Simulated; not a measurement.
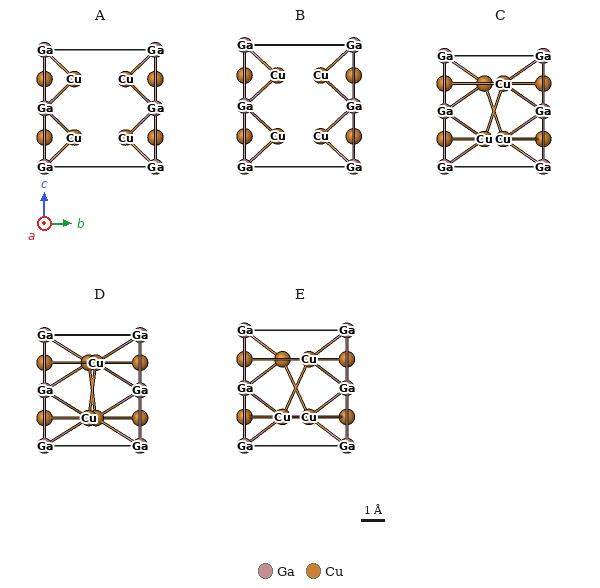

5 geometries from one relaxation of solid GaCu₃ (a generated structure, set up in P6_3/mcm) (coarse preliminary run), in shuffled order. The picture is a ball-and-stick view of the cell of the calculation, seen along the a axis.

All numbers below come from an electronic-structure code, DFT PBE, scalar-relativistic, plane waves, PAW. Settings: plane-wave cutoff 420 eV; k-point mesh 3 × 3 × 4; occupations gaussian; smearing width 0.1 eV; no spin polarisation; cell and atoms relaxed; force threshold 0.04 eV/Å; at most 70 steps.

**Order the frames from highest to lowest energy.**

A, B, E, C, D. They are steps 0, 1, 3, 4, 9, at +1678 meV per atom, +924 meV per atom, +315 meV per atom, +104 meV per atom relative to the last. The largest moves relative to the cell, 0.97 Å, are those of Cu atoms. Ga stays in place. Cell: a = b 5.769 → 4.971 Å (−13.8 %), c 5.262 → 4.987 Å (−5.2 %). Volume −29.6 %. Among the contacts that change: Cu–Cu 3.743 → 2.520 Å, Cu–Cu 3.692 → 2.506 Å, Cu–Ga 2.036 → 2.620 Å, Ga–Ga 2.631 → 2.493 Å. New near contacts form, among them: Cu–Cu (3.69 → 2.51 Å), Cu–Cu (3.74 → 2.52 Å). Bond angles that change, for instance: Ga–Cu–Ga 80.5° → 56.8°. The space group stays P6_3/mcm (No. 193). Over 8 accepted moves (9 points after the start) the energy falls by 1678 meV per atom. The largest force component goes from 7 to 0.0028 eV/Å. The pressure goes from 30.95 to −0.03 GPa. The SCF was repeated once at an unchanged geometry on a basis and grid sized afresh for the cell, which shifted the energy by 2.6 meV per atom at most.

The PBE cell relaxation behind this (8 atoms in its input) took 3 min (wall time) on one thread of Intel Xeon at 2.5 GHz (Skylake/Cascade Lake), with a peak memory of 0.5 GiB. Command: `dft run input.yaml --threads 1 --pin off --max-ram 2560MiB --backend cpu --events-out ev --progress --plain --runs-dir out`. The host was shared, and the program was a development build.
